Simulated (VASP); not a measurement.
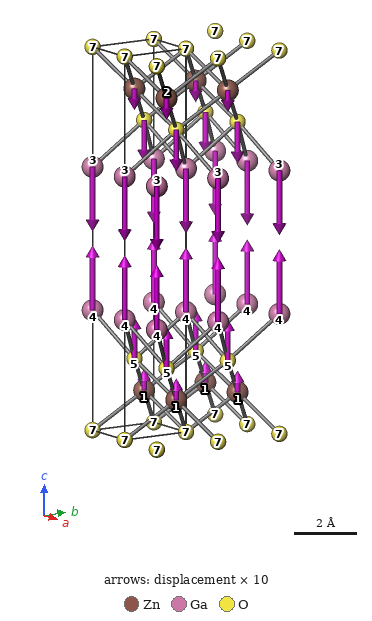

A relaxation of crystalline Zn2Ga2O3 (a generated structure, set up in P-3m1). The starting structure is drawn; purple arrows show the displacements (the part carried along by the change of the cell is left out), magnified 10 times.

Style: ball-and-stick. Shown: the cell of the calculation, repeated 2 × 2 × 1 with one cell outlined, slightly off an axis.

The run lets cell and atoms move.

Level of theory: Kohn-Sham DFT of a periodic cell, PBE, VASP PAW PBE potentials, recommended (VASP).

Input
```
SYSTEM = Zn2Ga2O3
ALGO     = Normal         ! electronic algorithm
EDIFF    = 1E-6           ! SCF threshold, eV
EDIFFG   = -0.01          ! ionic threshold
ENCUT    = 520            ! plane-wave cutoff, eV
GGA      = PE             ! functional
IBRION   = 2              ! ionic algorithm
ISIF     = 3              ! what is computed and relaxed
ISMEAR   = 0              ! smearing method
KPAR     = 4            
LASPH    = .True.         ! aspherical terms in the spheres
LCHARG   = .False.        ! write CHGCAR
LREAL    = .False.        ! projectors in reciprocal space
LWAVE    = .False.        ! write WAVECAR
NELM     = 120            ! most SCF steps
NSW      = 90             ! ionic steps
PREC     = Accurate       ! precision mode
SIGMA    = 0.03           ! smearing width, eV
```

Command:
```bash
cat potpaw_PBE.64/Zn/POTCAR potpaw_PBE.64/Ga_d/POTCAR potpaw_PBE.64/O/POTCAR > POTCAR
mpirun -np 4 vasp_std > vasp.out
```

Q: What happened in the run?

A: The largest moves relative to the cell, 0.21 Å, are those of Ga atoms. Largest moves by element: Ga 0.21 Å, O 0.14 Å, Zn 0.07 Å. The volume changes by −5.3 %, with a = b 3.081 → 3.068 Å (−0.4 %), c 12.519 → 11.960 Å (−4.5 %). The space group stays P-3m1 (No. 164). After 34 geometry steps the energy has fallen by 1.6 meV per atom. Largest force component: 0.08 eV/Å at the start, 0.0097 eV/Å at the end. Pressure: 0.12 GPa at the start and −0.08 GPa at the end.

Limits of the set-up: without a dispersion correction the spacing of layers or molecules that only dispersion holds together is unreliable.

Cost: the PBE cell relaxation behind this (7 atoms in its input) needed 13 min on 4 MPI ranks of Intel Xeon Platinum 8488C (Sapphire Rapids). The host was shared, so the time is rough.
